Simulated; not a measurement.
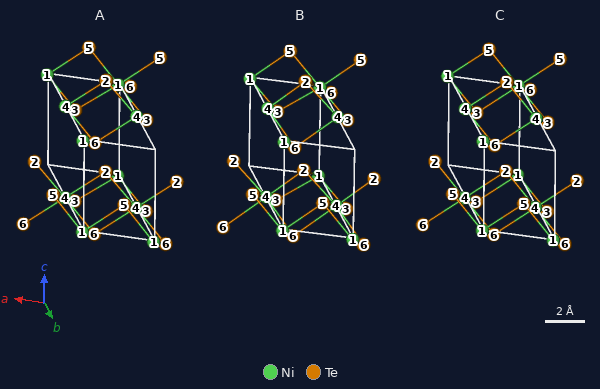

3 geometries from one relaxation of a crystal of NiTe2 (built on the 1T (CdI2) bulk type), in shuffled order. Style: ball-and-stick. Shown: the cell of the calculation, from a free direction.

Case: shaken.

Theory: DFT, PBEsol, plane waves, PAW. Set-up: plane-wave cutoff 420 eV; k-point mesh 6 × 6 × 4; occupations fermi dirac; smearing width 0.05 eV; no spin polarisation; cell and atoms relaxed; force threshold 0.01 eV/Å; at most 120 steps.

> Put them in the order of the run, from the start to the converged end.

B, A, C. They are steps 0, 1, 7, at +0.366 eV per cell of the calculation, +97.4 meV per cell of the calculation relative to the last. The energy falls by 0.366 eV per cell of the calculation in 6 accepted moves (7 points after the start). Largest force component: 1.2 eV/Å at the start, 0.0012 eV/Å at the end. Pressure: 4.23 GPa at the start and 0.00 GPa at the end. At 1 point the geometry stayed and the basis and grid were re-selected for the new cell (energy shift of 1.0 meV per cell of the calculation at most each time). Ni4 moves most relative to the cell: 0.13 Å roughly along [3 −1 −3]. By element the largest moves are Ni 0.13 Å, Te 0.13 Å. The drawn cell changes as follows: a 3.765 → 3.818 Å (+1.4 %), b 7.512 → 7.669 Å (+2.1 %), c 5.134 → 5.156 Å (+0.4 %), α 89.6° → 90.2°, β 90.9° → 90.0°, γ 119.1° → 119.9°; the volume changes by +3.2 %. Some distances before and after: Ni1–Te3 2.352 → 2.563 Å, Ni4–Te6 2.730 → 2.563 Å, Te2–Ni4 2.399 → 2.563 Å, Ni4–Te5 2.430 → 2.559 Å. Bond angles that change, for instance: Te2–Ni4–Te6 171.8° → 180.0°, Te2–Ni4–Te6 90.8° → 83.7°, Ni4–Te6–Ni4 90.9° → 96.3°. Within 0.06 Å the space group is P1 at the start and P-3m1 at the end; at a tighter tolerance it can be lower. Cost: 3.5 min on 2 threads of Arm Neoverse V2, with other jobs on the host, peak memory 0.7 GiB.

Limits of the set-up: without a dispersion correction the spacing of layers or molecules that only dispersion holds together is unreliable.
